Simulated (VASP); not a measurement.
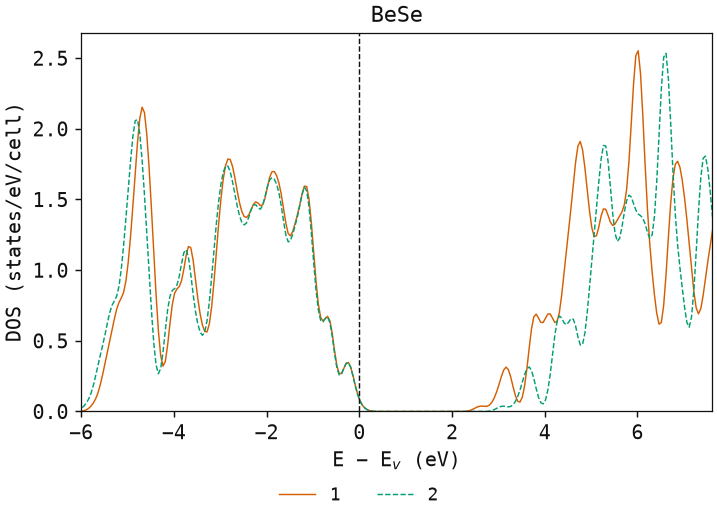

Total densities of states of BeSe, space group Imm2 (No. 44), 2 atoms in the cell, zincblende type, shear (xy) strain −0.8%, by two methods on the same cell. The curves are built from the levels of the k mesh with Gaussians 0.3 eV wide, which also blur the band edges. Each is counted from its own valence-band top.

### Which curve is which? The methods: PBE (VASP), r2SCAN (VASP).

1 is PBE (VASP); 2 is r2SCAN (VASP). PBE (VASP) gives a gap of 2.61 eV and r2SCAN (VASP) gives a gap of 3.09 eV.

Settings. PBE (VASP): DFT, PBE, plane waves, PAW, 8×8×8 k mesh, 520 eV cutoff, Fermi-Dirac smearing of 0.02 eV (VASP 6.6.1). r2SCAN (VASP): DFT, r2SCAN, plane waves, PAW, 8×8×8 k mesh, 520 eV cutoff, Gaussian smearing of 0.01 eV (VASP).

Wall-clock times with 2 atoms in the input: PBE single point, 31 s; r2SCAN single point, 1.8 min. They ran on one MPI rank of Intel Xeon Platinum 8488C. The times give a sense of scale, and aren't a controlled comparison. The hosts were shared, so the times are rough.
